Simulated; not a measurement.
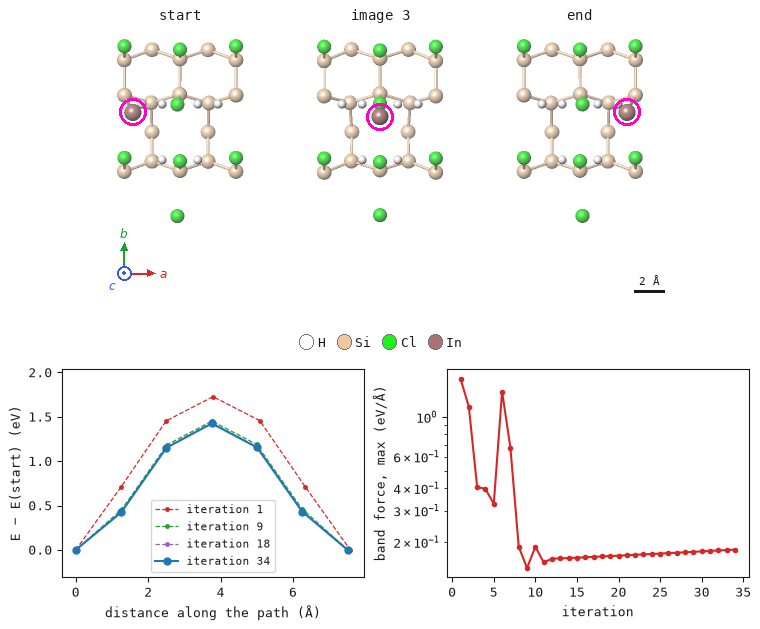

A search for the minimum-energy path of In on Si(100)-2x1, Cl-covered but for one site, underside capped with H (32 atoms in the cell) by the nudged elastic band. Images are numbered from 0 (start) to 6 (end). The plot follows the band through its iterations. Style: ball-and-stick. Shown: the atoms within 7.4 Å of the middle of the path, along the c axis. The moving atom is ringed, with any periodic copies. Bonds to atoms that aren't drawn are left out.

Level of theory: DFT PBE, scalar-relativistic, plane waves, PAW. Settings: plane-wave cutoff 420 eV; k-point mesh 2 × 2 × 1; Gaussian smearing 0.05 eV; 12 atoms held fixed; 5 movable images; climbing image; force threshold 0.05 eV/Å; iteration limit 34; optimiser L-BFGS; starting path by image-dependent pair potential.

> How did the profile develop, and is the result final?

The result isn't final. The band hadn't converged when the run stopped after 34 iterations. The largest component of the band force went from 1.6 to 0.18 eV/Å. The barrier read from it is provisional, though the highest image hardly moved in the last two iterations. The first iteration put the highest image at 1.73 eV. The two ends have the same energy, and the highest point, image 3, lies 1.42 eV above the start.

Limits of the set-up: the periodic images lie only 7.7 Å apart, so the values are limited by the cell's size.

Cost: 31 min on 2 threads of Arm Neoverse V2, with other jobs on the host, peak memory 3 GiB.

PAW datasets: the set soft_1.
